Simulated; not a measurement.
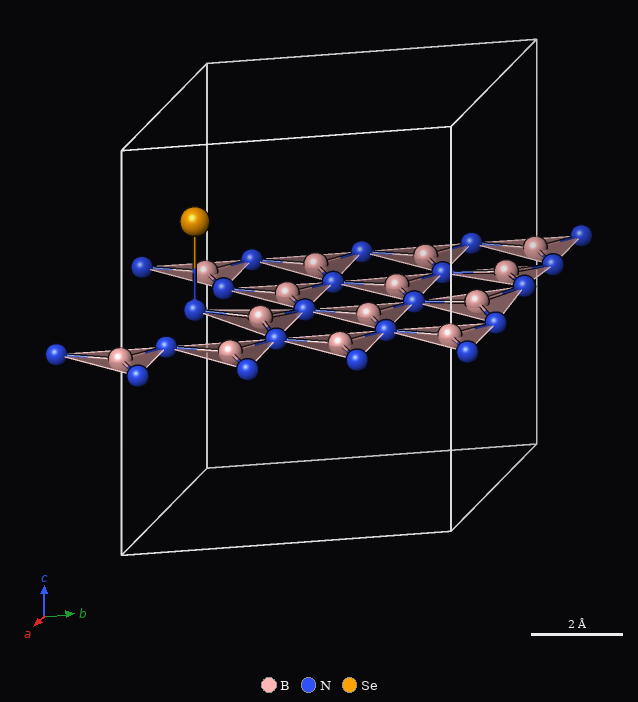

Figure 1. The starting structure (polyhedral view of the cell of the calculation, with the vacuum cut short, seen slightly off an axis; polyhedra are completed across the faces of the cell).

**Run report: B9SeN9, nudged elastic band**

- system: B9SeN9 (slab, 19 atoms in the cell)
- method: DFT PBEsol, scalar-relativistic, plane waves, PAW

One setting was made poor on purpose. It belongs to a series of runs on one base structure; here: an input spoilt on purpose.

## Input
```yaml
crystal:
  lattice:
    - [7.53, 0.0, 0.0]
    - [-3.765, 6.521171, 0.0]
    - [0.0, 0.0, 12.0]
  atoms:
    - { symbol: B, position: [0.00280319, -0.00311492, 0.08020428] }
    - { symbol: "N", position: [0.22444702, 0.10843629, 0.0802547] }
    - { symbol: B, position: [0.00323856, 0.3305484, 0.0794854] }
    - { symbol: "N", position: [0.22510302, 0.44148176, 0.07734571] }
    - { symbol: B, position: [0.00280429, 0.6637811, 0.0801738] }
    - { symbol: "N", position: [0.22444756, 0.77387159, 0.08023503] }
    - { symbol: B, position: [0.32981342, -0.00616391, 0.08994305] }
    - { symbol: "N", position: [0.55843331, 0.10815222, 0.0947532] }
    - { symbol: B, position: [0.33603541, 0.33054927, 0.0794886] }
    - { symbol: "N", position: [0.55814884, 0.44213797, 0.08025283] }
    - { symbol: B, position: [0.33603647, 0.66334644, 0.07948498] }
    - { symbol: "N", position: [0.558145, 0.77386745, 0.0802797] }
    - { symbol: B, position: [0.6727446, -0.0061599, 0.08998608] }
    - { symbol: "N", position: [0.89271762, 0.10843995, 0.08028096] }
    - { symbol: B, position: [0.67274922, 0.33677232, 0.08994052] }
    - { symbol: "N", position: [0.89271341, 0.44213765, 0.08023433] }
    - { symbol: B, position: [0.66970007, 0.66378201, 0.08020306] }
    - { symbol: "N", position: [0.89176949, 0.77481542, 0.0812117] }
    - { symbol: Se, position: [0.55849439, 0.10808289, 0.26374147] }
basis:
  ecutwfc: 420.0
kpoints:
  mp_grid: { grid: [2, 2, 1] }
hamiltonian:
  xc: pbesol
scf:
  occupations: { method: fermi_dirac, width: 0.05 }
  lower_state_search: "off"
  max_iter: 81
neb:
  images: 3
  f_tol: 0.05
  max_iterations: 6
  order_check: false
  final_atoms:
    - { symbol: B, position: [0.00303341, -0.00288464, 0.08020306] }
    - { symbol: "N", position: [0.22510283, 0.10814877, 0.0812117] }
    - { symbol: B, position: [0.00607794, 0.32717345, 0.08998608] }
    - { symbol: "N", position: [0.22605096, 0.4417733, 0.08028096] }
    - { symbol: B, position: [0.00608256, 0.67010567, 0.08994052] }
    - { symbol: "N", position: [0.22604675, 0.775471, 0.08023433] }
    - { symbol: B, position: [0.33613763, -0.00288555, 0.0801738] }
    - { symbol: "N", position: [0.5577809, 0.10720494, 0.08023503] }
    - { symbol: B, position: [0.33613653, 0.33021843, 0.08020428] }
    - { symbol: "N", position: [0.55778036, 0.44176964, 0.0802547] }
    - { symbol: B, position: [0.3365719, 0.66388175, 0.0794854] }
    - { symbol: "N", position: [0.55843636, 0.77481511, 0.07734571] }
    - { symbol: B, position: [0.66936981, -0.00332021, 0.07948498] }
    - { symbol: "N", position: [0.89147834, 0.1072008, 0.0802797] }
    - { symbol: B, position: [0.66314676, 0.32716944, 0.08994305] }
    - { symbol: "N", position: [0.89176665, 0.44148557, 0.0947532] }
    - { symbol: B, position: [0.66936875, 0.66388262, 0.0794886] }
    - { symbol: "N", position: [0.89148218, 0.77547132, 0.08025283] }
    - { symbol: Se, position: [0.89182773, 0.44141624, 0.26374147] }
  n_images: 5
```

Launched with:
```bash
dft run input.yaml --threads 1 --pin off --max-ram 3072MiB --backend cpu --events-out ev --progress --plain --runs-dir out
```

## Output
```
Error: YAML parse error: error: line 61 column 3: unknown field `n_images`, expected one of images, spring, climbing, order_check, relax_end_points, f_tol, exx_force_gate, max_iterations, max_displacement, density_extrapolation, optimiser, initial_path, freeze_fraction, magnetization_jump, magnetization_bend, levels_near_fermi, parallel_images, constraints, final_atoms
  --> <input>:61:3
   |
59 |     - { symbol: "N", position: [0.89148218, 0.77547132, 0.08025283]…
60 |     - { symbol: Se, position: [0.89182773, 0.44141624, 0.26374147] …
61 |   n_images: 5
   |   ^ unknown field `n_images`, expected one of images, spring, climbing, order_check, relax_end_points, f_tol, exx_force_gate, max_iterations, max_displacement, density_extrapolation, optimiser, initial_path, freeze_fraction, magnetization_jump, magnetization_bend, levels_near_fermi, parallel_images, constraints, final_atoms
62 | checkpoint: { write: ck, compress: false, write_wavefunctions: fals…
   |
```

## Outcome

- outcome: refused by the program
- hardware: 1 thread of Arm Neoverse V1, 24 GiB of memory available, shared host

## Diagnosis

The program refused the input: “YAML parse error: error: line 61 column 3: unknown field `n_images`, expected one of images, spring, climbing, order_check, relax_end_points, f_tol, exx_force_gate, max_iterations, max_displacement, density_extrapolation, optimiser, initial_path, freeze_fraction, magnetization_jump, magnetization_bend, …” A deliberately poor setting: bad input.

The PBEsol path search behind this (19 atoms in its input) lasted 0.02 s of wall time on one thread of Arm Neoverse V1. The machine was shared, so the time is rough. The program was a development build.
